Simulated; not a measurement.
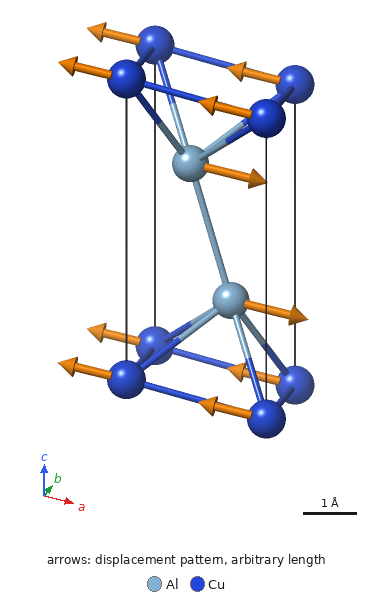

One vibrational mode of solid Al2Cu (a generated structure) at the zone centre. Displacements are drawn as orange arrows; their common scale and sign are arbitrary. Style: ball-and-stick. Shown: the conventional cell, slightly off an axis. Lengths and directions refer to the drawn axes.

All numbers below come from an electronic-structure code, DFT PBE, scalar-relativistic, plane waves, PAW.

Input file:
```yaml
crystal:
  lattice:
    - [2.8014454035, 0.0, -0.0365017657]
    - [0.0, 2.8365584838, 0.0]
    - [-1.3591229774, 0.0, 5.7640030182]
  atoms:
    - { symbol: Al, position: [0.6470628269, 0.5, 0.2913154436] }
    - { symbol: Al, position: [0.3529371731, 0.5, 0.7086845564] }
    - { symbol: Cu, position: [0.0, 0.0, 0.0] }
basis:
  ecutwfc: 420
kpoints:
  mp_grid: { grid: [16, 16, 8] }
hamiltonian:
  xc: pbe
scf:
  occupations: { method: fermi_dirac, width: 0.15 }
output:
  eigenvalues: true
phonons:
  method: dfpt
  eigenvectors: true
```

Run as
```bash
dft run input.yaml --threads 1 --pin off --max-ram 3072MiB --backend cpu --events-out ev --progress --plain --runs-dir out
```

The frequencies depend somewhat on the k-mesh and the smearing.

Give the symmetry, activity and frequency of this mode.

This is the B_u mode at 5.29 THz, optical level 2 of 6, counted from below, infrared-active by symmetry. The Al sublattice moves against the Cu sublattice, along a; the kinetic energy is shared as Al 54 %, Cu 46 %. In this calculation the crystal has no gap, so free carriers would screen its infrared response.

Cost: the PBE phonon run behind this took 4.3 min (wall time) on one thread of Arm Neoverse V2, with a peak memory of 1.5 GiB. The host was shared, and the program was a development build.
